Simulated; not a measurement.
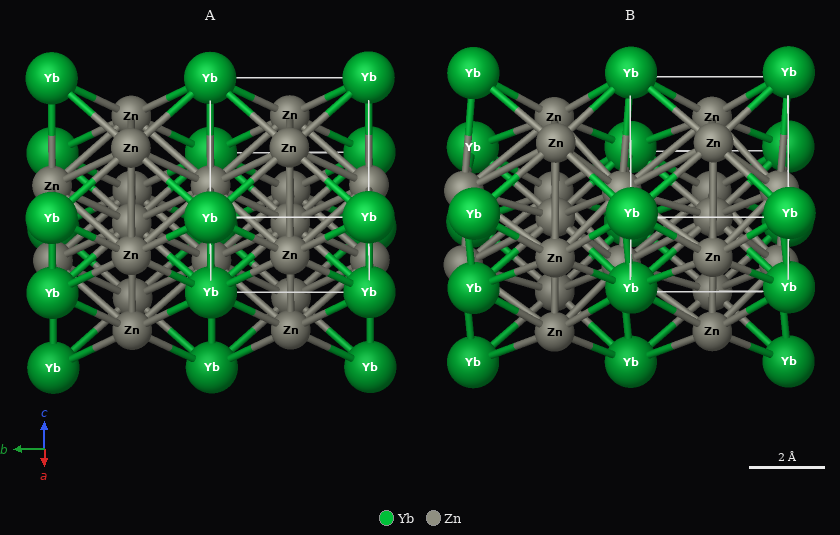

Two geometries of crystalline YbZn3 (built on the AuCu3 type): one is the relaxed structure, the other was perturbed away from it. The picture is a ball-and-stick view of the cell of the calculation, repeated 2 × 2 × 1 with one cell outlined, seen from a free direction.

All numbers below come from an electronic-structure code, DFT PBE, scalar-relativistic, plane waves, PAW. Set-up: plane-wave cutoff 420 eV; k-point mesh 8 × 8 × 8; occupations gaussian; smearing width 0.05 eV; no spin polarisation.

Which one is perturbed?

Structure B is the perturbed one. The cell is strained by +1.6 % roughly along [1 1 2], +0.1 % along [2 1 −2], −1.1 % along [2 −3 0] (volume +0.6 %) and atoms are displaced by up to 0.30 Å (root mean square over those that move 0.21 Å) relative to the cell: Yb 0.12 Å roughly along [0 −1 3]. No relaxation follows. The energy rises by 43.7 meV per atom. Pressure: 0.0 GPa before, 1.1 GPa after. The principal stresses (compression positive) are 2.4 GPa roughly along [3 −1 −1], 0.9 GPa along [0 1 −2], 0.1 GPa along [1 2 1]. The largest force is 0.85 eV/Å, on a Zn atom. The forces point partly back along the displacements (cosine −0.68). Among the bonded contacts that change: Zn–Zn 3.027 → 2.734 to 3.347 Å, Yb–Zn 3.027 → 2.820 to 3.285 Å. The space group (tolerance 0.01 Å) goes from Pm-3m (No. 221) to P1 (No. 1).

Limits of the set-up: 4f states are treated without a Hubbard U.

Run times: of two timed runs behind this (PBE single point; inputs of 4 atoms), the shorter needed 3.3 s of wall time and the longer 38 s, on 2 threads of Arm Neoverse V2. Launch command: `dft run input.yaml --threads 2 --pin off --max-ram 2662MiB --backend cpu --events-out ev --progress --plain --runs-dir out`. The hosts were shared with other jobs. The program was a development build.
